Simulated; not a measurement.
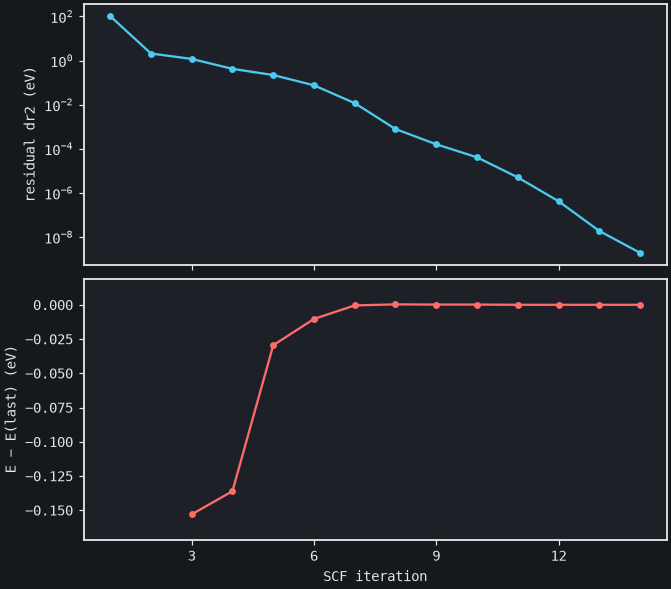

The plot shows the SCF iterations of a calculation: density residual dr2, Harris–Foulkes energy less its last value. The first two energies lie far off the scale and aren't drawn.

LuSi₂Ru₂ (5 atoms in the cell), run with an electronic-structure code.

```
crystal:
  lattice:
    - [-2.0773857672, 2.0773857672, 4.7406871573]
    - [2.0773857672, -2.0773857672, 4.7406871573]
    - [2.0773857672, 2.0773857672, -4.7406871573]
  atoms:
    - { symbol: Lu, position: [0.0, 0.0, 0.0] }
    - { symbol: Ru, position: [0.75, 0.25, 0.5] }
    - { symbol: Ru, position: [0.25, 0.75, 0.5] }
    - { symbol: Si, position: [0.3703526904, 0.3703526904, 0.0] }
    - { symbol: Si, position: [0.6296473096, 0.6296473096, 0.0] }
basis:
  ecutwfc: 420
  ecutrho_ratio: 4
kpoints:
  mp_grid: { grid: [1, 1, 1] }
hamiltonian:
  xc: pbe
scf:
  occupations: { method: gaussian, width: 0.05 }
  max_iter: 80
output:
  forces: true
  stress: true
magnetization:
  noncollinear: true
  spin_orbit: true
```

Launched with:
```bash
dft run input.yaml --threads 4 --pin off --max-ram 8192MiB --backend cpu --events-out ev --progress --plain --runs-dir out
```

Q: How did this run end?

A: It converged, after 14 iterations. The residual falls at every step. From the first spectrum the program read the system as an insulator and chose the Resta preconditioner.

Q: What is the residual at the start and at the end?

A: It starts near 100 and ends near 2 × 10⁻⁹ eV.

Q: Is anything amiss with this input?

A: The input holds a fault (one k-point for a small cell). The SCF closed all the same, which doesn't make the results meaningful for the real system.

The run behind this (5 atoms in its input) took 1.3 s of wall time on 4 threads of Arm Neoverse V2, with a peak memory of 0.52 GiB. The host was shared with other jobs. The program was a development build.
